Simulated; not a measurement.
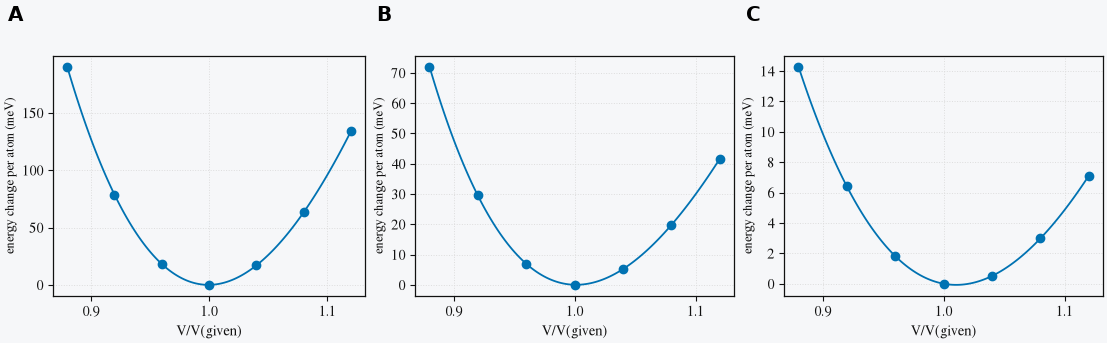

Each panel shows the energy change per atom against V/V(given) for one of these solids: Cs, Fm-3m (No. 225), 123.6 Å³/atom; Ta, P6/mmm (No. 191), 18.4 Å³/atom; Zn, Im-3m (No. 229), 14.4 Å³/atom.

Computed with an electronic-structure code: plane-wave DFT, scalar-relativistic PAW made under PBE with cores redone for the functional, no dispersion; the given relaxed cell is scaled uniformly, energy at zero smearing counts from the unscaled cell, pressure at the given Fermi-Dirac smearing is positive in compression. Level: r2SCAN, no spin polarisation.

Q: Match the panels to the solids.

A: A is Ta (energy change per atom from 0 meV to 190 meV, V0 18.4 Å³/atom, B0 191 GPa); B is Zn (energy change per atom from 0.00 meV to 72.11 meV, V0 14.45 Å³/atom, B0 83.1 GPa); C is Cs (energy change per atom from 0.00 meV to 14.30 meV, V0 124.9 Å³/atom, B0 1.82 GPa).

Cost: 21 timed runs behind this (r2SCAN equation of state) took 3.4 to 26 s of wall time each (median 13 s), on one thread of Intel Xeon Platinum 8259CL (Skylake/Cascade Lake). The hosts were shared with other jobs. The program was a development build.
